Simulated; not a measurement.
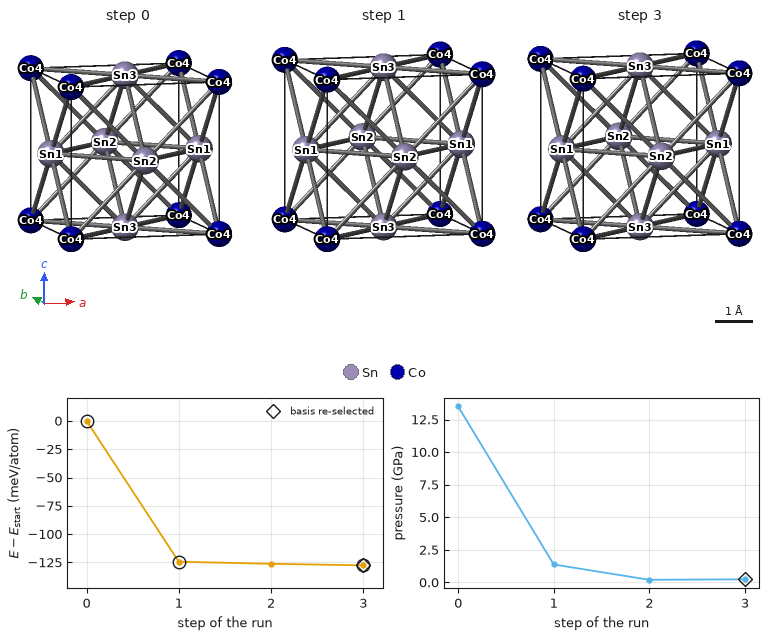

Frames of a relaxation of solid CoSn₃ (built on the Cu3Au (L1 type) (coarse preliminary run), marked on the history of the run. Style: ball-and-stick. Shown: the cell of the calculation, slightly off an axis.

Theory: DFT r2SCAN, scalar-relativistic, plane waves, PAW.

Input file:
```yaml
crystal:
  lattice:
    - [4.255716447, 0.0, 0.0]
    - [0.0, 4.255716447, 0.0]
    - [0.0, 0.0, 4.255716447]
  atoms:
    - { symbol: Sn, position: [0.0, 0.5, 0.5] }
    - { symbol: Sn, position: [0.5, 0.0, 0.5] }
    - { symbol: Sn, position: [0.5, 0.5, 0.0] }
    - { symbol: Co, position: [0.0, 0.0, 0.0], spin: 1.97 }
basis:
  ecutwfc: 500
kpoints:
  mp_grid: { grid: [6, 6, 6] }
hamiltonian:
  xc: r2scan
scf:
  occupations: { method: gaussian, width: 0.1 }
output:
  forces: true
  stress: true
  eigenvalues: true
  populations: true
magnetization:
  spin_polarized: true
relax:
  adjacent_minimum: "off"
  f_tol: 0.05
  max_steps: 80
  cell: { stress_tol: 0.5 }
```

Run as
```bash
dft run input.yaml --threads 1 --pin off --max-ram 2560MiB --backend cpu --events-out ev --progress --plain --runs-dir out
```

### Describe the path.

Over 2 accepted moves (3 points after the start) the energy falls by 128 meV per atom. All forces vanish by symmetry, so only the cell relaxes. The pressure goes from 13.51 to 0.24 GPa. The SCF was repeated once at an unchanged geometry on a basis and grid sized afresh for the cell, which shifted the energy by 1.4 meV per atom at most. No atom moves by more than 0.005 Å relative to the cell. Cell: a = b = c 4.256 → 4.489 Å (+5.5 %). Volume +17.4 %. Near-neighbour distances that change, for instance: Sn1–Sn2 3.009 → 3.174 Å, Sn1–Co4 3.009 → 3.174 Å. The space group stays Pm-3m (No. 221). Cost: 120 s on 1 thread of Arm Neoverse V1, with other jobs on the host, peak memory 0.68 GiB. Energy changes below include the shifts from bases selected anew. From step 0 to 1: volume +15.3 %, energy −124 meV per atom. From step 1 to 3: volume +1.8 %, energy −3.2 meV per atom.

```
step  E − E(0), meV/atom  pressure, GPa  volume, Å³/atom                      note
   0                0.00          13.51           19.269                          
   1             -124.37           1.38           22.227                          
   2             -126.20           0.20           22.621                          
   3             -127.55           0.24           22.621  same geometry, new basis
```
